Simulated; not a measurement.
```cif
data_structure
_symmetry_space_group_name_H-M 'P 1'
_symmetry_Int_Tables_number 1
_cell_length_a 5.6346
_cell_length_b 5.6346
_cell_length_c 5.6346
_cell_angle_alpha 90.000
_cell_angle_beta 90.000
_cell_angle_gamma 90.000
_cell_volume 178.89
loop_
_atom_site_label
_atom_site_type_symbol
_atom_site_fract_x
_atom_site_fract_y
_atom_site_fract_z
_atom_site_occupancy
Mg1 Mg 0.50000 0.50000 0.00000 1
Mg2 Mg 0.00000 0.50000 0.50000 1
Mg3 Mg 0.00000 0.00000 0.00000 1
Mg4 Mg 0.50000 0.00000 0.50000 1
S1 S 0.25000 0.75000 0.25000 1
S2 S 0.75000 0.75000 0.75000 1
S3 S 0.75000 0.25000 0.25000 1
S4 S 0.25000 0.25000 0.75000 1
```

Space group F-43m; a generated structure, not necessarily the stable one; changed on purpose from its base cell (volume × 1.000 of the coarse rest volume).

Computed with DFT r2SCAN+D3(BJ), scalar-relativistic, plane waves, PAW.

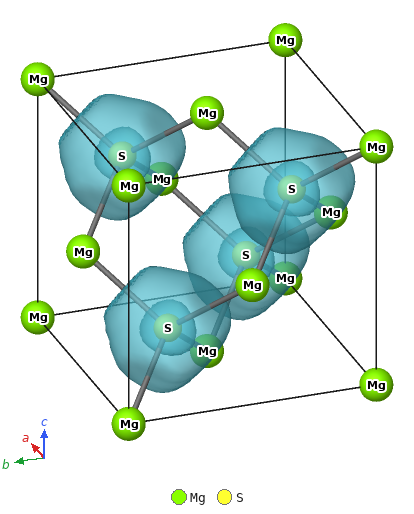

MgS. Isosurface of the ELF at 0.75 (cyan), seen at an oblique angle. Core shells and regions of very low density are left out. Sticks mark near contacts.

**Where are the electrons localised?**

The ELF exceeds this value in four regions wrapped around S (the valence shell of each), counted in one cell of 8 atoms. Regions shared between cells count once.

Values along some short contacts:
Mg–S (2.44 Å): the ELF peaks at about 0.90 in the valence shell of S, 0.9 Å from its nucleus, and falls to about 0.05 next to Mg (a closed-shell, largely ionic contact).

Run time: the r2SCAN+D3(BJ) single point behind this (2 atoms in its input) took 10 s of wall time on one thread of Intel Xeon at 2.5 GHz (Skylake/Cascade Lake), with a peak memory of 0.44 GiB. Launch command: `dft run input.yaml --threads 1 --pin off --max-ram 2560MiB --backend cpu --events-out ev --progress --plain --runs-dir out`. The host was shared, so the time is rough. The program was a development build.
